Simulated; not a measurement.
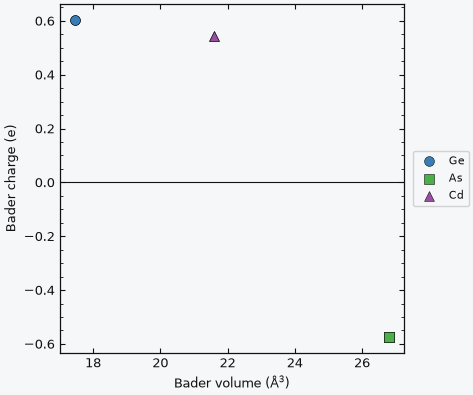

Bader charges of the atoms (positive: electrons lost), against the volumes of their basins.

The input:

```
crystal:
  lattice:
    - [0.0, 5.823766, 0.0]
    - [5.823766, 0.0, 0.0]
    - [2.911883, 2.911883, -5.462952]
  atoms:
    - { symbol: Ge, position: [0.5, 0.5, 0.0] }
    - { symbol: Ge, position: [0.25, 0.75, 0.5] }
    - { symbol: Cd, position: [0.0, 0.0, 0.0] }
    - { symbol: Cd, position: [0.75, 0.25, 0.5] }
    - { symbol: As, position: [0.375, 0.4089, 0.75] }
    - { symbol: As, position: [0.5911, 0.125, 0.25] }
    - { symbol: As, position: [0.875, 0.8411, 0.75] }
    - { symbol: As, position: [0.1589, 0.625, 0.25] }
  symmetry: { tolerance: 0.0003 }
kpoints:
  mp_grid: { grid: [5, 5, 5], shift: [0, 0, 0] }
  band_path:
    path:
      - [0.0, 0.0, 0.0]
      - [0.5, 0.5, 0.5]
      - [0.5, 0.5, 0.25]
      - [0.0, 0.5, 0.0]
      - [0.0, 0.0, 0.0]
      - [0.0, 0.0, -0.5]
      - [0.0, 0.35794286, -0.32102857]
      - [0.0, 0.64205714, 0.32102857]
      - [0.0, 0.0, 0.0]
      - [0.5, 0.5, 0.5]
      - [0.35794286, 0.64205714, 0.5]
    npoints: 6
magnetization:
  spin_polarized: false
scf:
  occupations: { method: fermi_dirac }
  lower_state_search: "off"
  max_iter: 200
hamiltonian:
  pseudopotentials: { kind: paw }
  xc: r2scan
  hubbard:
    projectors: all-electron-ortho-atomic
    sites: [{ species: Cd, l: d, u_eff: 8.25 }]
basis:
  ecutwfc: 500
  fft_grid_basis: typed
output:
  forces: true
  stress: true
  eigenvalues: true
  bader: true
  populations: true
  elf: true
  write_potential: true
  volumetric_format: npy
  dos:
    e_range: [-12, 8]
    de: 0.05
    projected: { site_lists: { As: [As], Cd: [Cd], Ge: [Ge] } }
checkpoint:
  read: saved_state
```

**What are the charges by element?**

The Bader charges are Ge +0.60 e, Cd +0.54 e and As −0.57 e. Summed over the cell, Ge gives up most (1.2 e) and As takes most (2.3 e).

**Which atoms take the most room?**

As has the largest basins, 26.8 Å³ on average, and Ge the smallest, 17.5 Å³.

The structure was built from a prototype or by substitution, so it need not be a known phase. The cell is at 7 GPa in this functional.

Timing: the run behind this (8 atoms in its input) needed 5 min of wall time on one thread (processor not recorded). The program was a development build.
